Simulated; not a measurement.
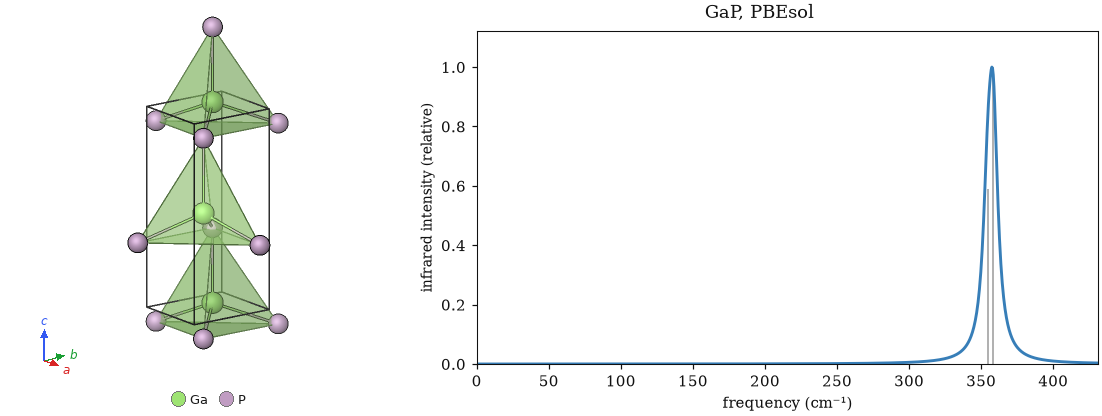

The plot gives the computed infrared spectrum of the zone-centre phonons for GaP, space group P6_3mc (No. 186) (cell built by us, not taken from a database). Lines are broadened by Lorentzians of 8 cm⁻¹ full width; the spectrum is scaled to its strongest line. These are zero-field (TO) frequencies; inactive modes don't show. The conventional cell is drawn beside the plot.

Starting cell:
```yaml
crystal:
  lattice:
    - [3.83294, 0.00000, 0.00000]
    - [-1.91647, 3.31942, 0.00000]
    - [0.00000, 0.00000, 6.31820]
  atoms:
    - { symbol: Ga, position: [0.33333, 0.66667, 0.00055] }
    - { symbol: Ga, position: [0.66667, 0.33333, 0.50055] }
    - { symbol: P, position: [0.33333, 0.66667, 0.37445] }
    - { symbol: P, position: [0.66667, 0.33333, 0.87445] }
```

How it was computed, with an electronic-structure code: perturbation theory at the zone centre of a relaxed insulator, optical modes (intensities summed over a level), dielectric tensors and Born charges, a negative frequency is imaginary, spin-unpolarised plane waves. Level: PBEsol.

```csv
setting,value
periodic directions,3
potentials,PAW
wave cutoff,420 eV
k mesh,6×6×4
```

Which are the strongest infrared lines?

Answer. The strongest infrared line is at 358.3 cm⁻¹, followed by 354.6 (59 % of it).

Caveats: response not fully shown to be converged on the k mesh.

Cost: the PBEsol phonon run behind this took 1.8 min of wall time on 2 threads (processor not recorded). The command was `dft run input.yaml --threads 2 --pin off --max-ram 2211MiB --backend cpu --events-out ev --progress --plain --runs-dir out`. The program was a development build.
